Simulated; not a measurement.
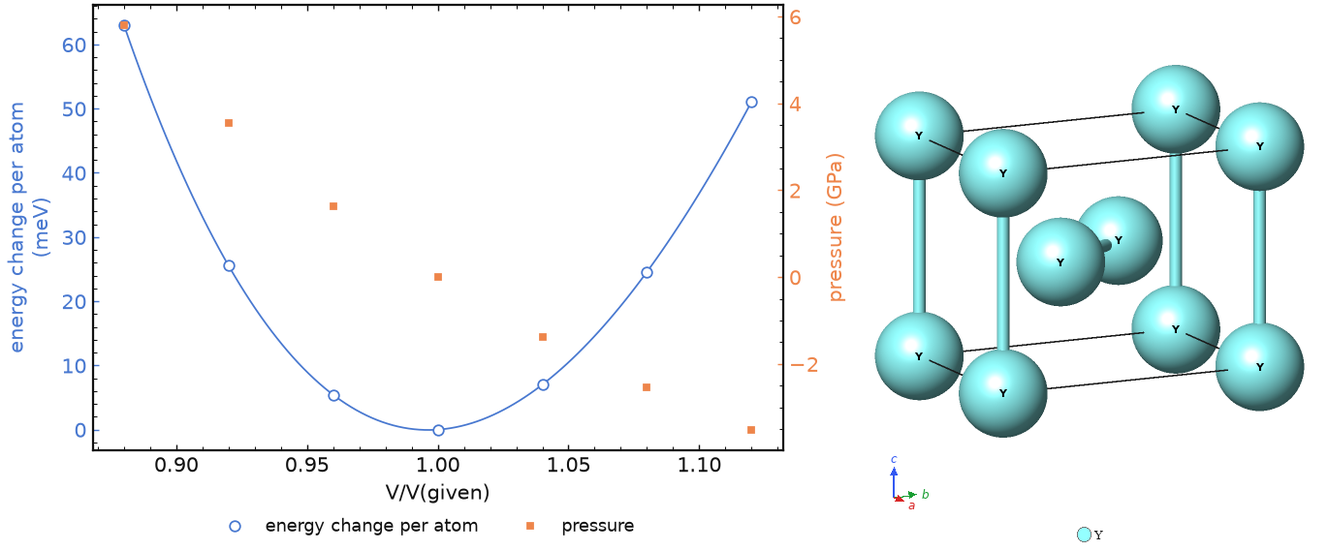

The plot gives the computed energy change per atom and pressure against V/V(given) for Y, space group P6/mmm (No. 191). The conventional cell is drawn beside the plot.

Cell as given: a = 5.707 Å, b = 5.707 Å, c = 3.564 Å, α = 90.00°, β = 90.00°, γ = 120.00°; 3 atoms.

Calculation: plane-wave DFT, scalar-relativistic PAW made under PBE with cores redone for the functional, no dispersion; the given relaxed cell is scaled uniformly, energy at zero smearing counts from the unscaled cell, pressure at the given Fermi-Dirac smearing is positive in compression. Level: revPBE, no spin polarisation.

- wave cutoff: 420 eV
- smearing width: 0.1 eV
- k mesh: 7×7×10

V(given) is 33.51 Å³/atom.

> Give the fitted equation-of-state parameters.

A third-order Birch–Murnaghan fit gives V0 = 33.38 Å³/atom, B0 = 37.5 GPa and B′ = 3.1.

> Read off the course of the pressure.

It falls from 5.80 GPa at V/V(given) 0.88 to −3.52 GPa at 1.12, and changes sign near 1.00.

Run times: 7 timed runs behind this (revPBE equation of state; inputs of 3 atoms) took 1.8 to 2.9 s of wall time each (median 2.3 s), on 2 threads of Arm Neoverse V2. The hosts were shared, so the times are rough. The program was a development build.
